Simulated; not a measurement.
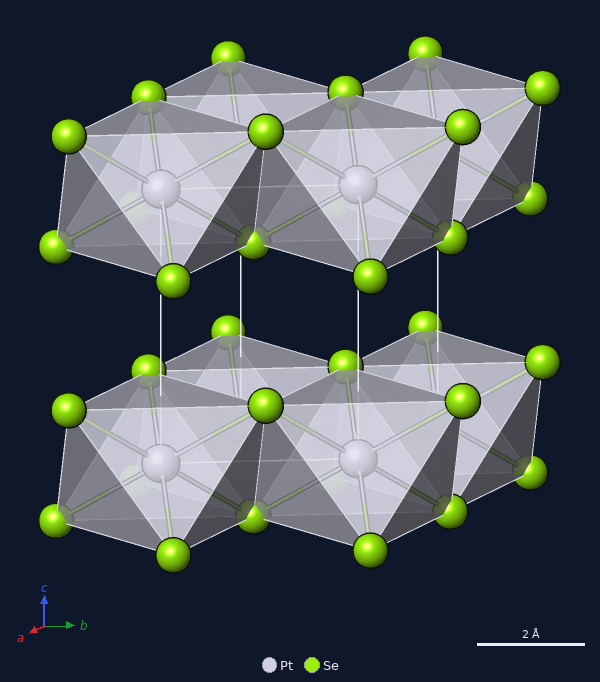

Reference structure: solid PtSe$_{2}$ (built on the 1T (CdI2) bulk type). A polyhedral model of the cell of the calculation, seen slightly off an axis.

Method: DFT, r2SCAN with spin-orbit coupling, plane waves, PAW. Set-up: plane-wave cutoff 500 eV; k-point mesh 12 × 12 × 6; occupations fermi dirac; smearing width 0.02 eV; spin-orbit.

Now this is done to it. The cell is strained by −2.7 % along c and +1.0 % across it (volume −0.7 %) and the Se atoms are displaced by 0.01 Å relative to the cell. No relaxation follows.

Q: What does the calculation give for the changed structure?

A: Among the bonded contacts that change: Pt–Se 2.514 → 2.522 Å. The space group stays P-3m1 (No. 164). The energy rises by 4.4 meV per atom. Pressure: 1.4 GPa before, 0.4 GPa after. The principal stresses (compression positive) are 1.6 GPa along c and −0.2 GPa across it. The largest forces, 0.02 eV/Å, act on 2 Se atoms of the calculation's cell.

The changed structure in the same view:

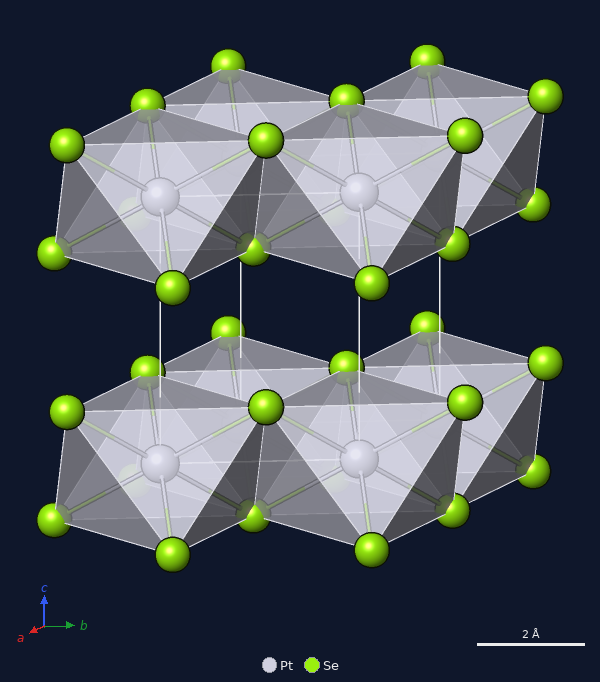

Limits of the set-up: without a dispersion correction the spacing of layers or molecules that only dispersion holds together is unreliable.

Time and hardware: of two timed runs behind this (inputs of 3 atoms), the shorter took 25 s of wall time and the longer 41 s, on one NVIDIA H100 GPU, with 2 threads of AMD EPYC 7R13 (Zen 3). The hosts were shared with other jobs. The program was a development build.
